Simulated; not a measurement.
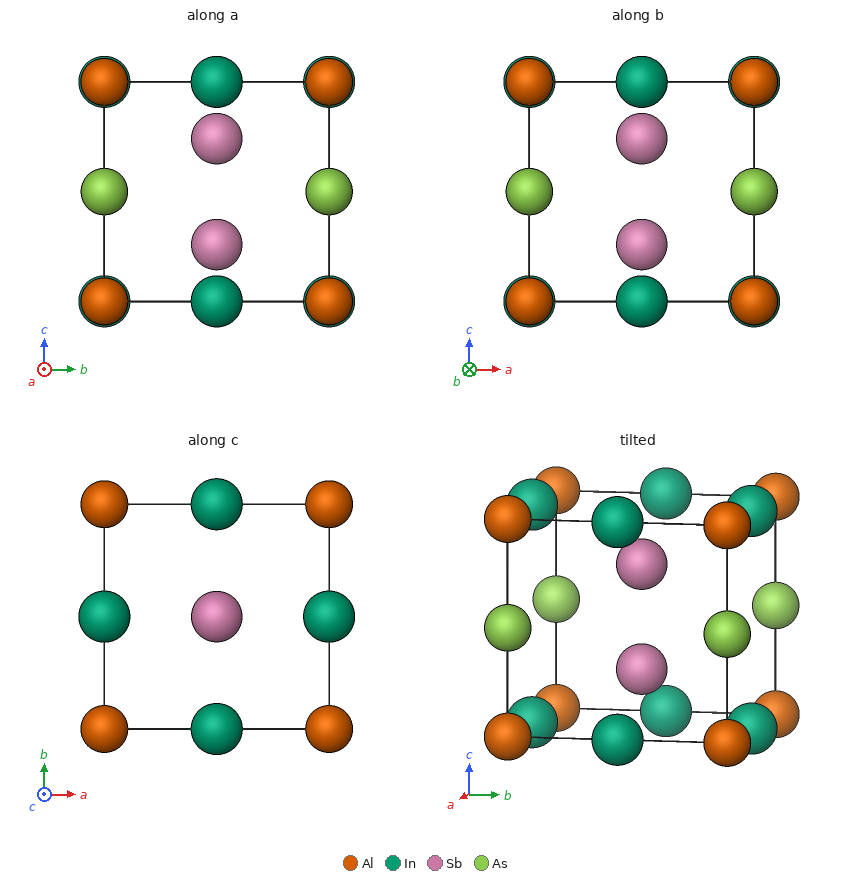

View along the a axis, along the b axis, along the c axis and slightly off an axis, drawn as a spheres-only model. Lines trace the edges of the conventional unit cell.

Lattice parameters: a = 5.689 Å, b = 5.689 Å, c = 5.555 Å, α = 90.00°, β = 90.00°, γ = 90.00°.

Question: Give the structure in the form of a table of Wyckoff sites, with free fractional coordinates to two decimals.

Answer: Space group P4/mmm (No. 123).
```csv
atom,site,x,y,z
Al,1a,0.00,0.00,0.00
In,2f,0.50,0.00,0.00
Sb,2h,0.50,0.50,0.26
As,1b,0.00,0.00,0.50
```

Provenance: a structure type filled with these elements by a generator (whether the compound takes this form wasn't checked). Earlier steps of the study may have refined or changed the cell and positions. It was run through an electronic-structure code as a DFT input.

Timing: the PBE single point behind this (6 atoms in its input) needed 2.3 min on one thread of Arm Neoverse V2, with a peak memory of 1 GiB. The host was shared, and the program was a development build.
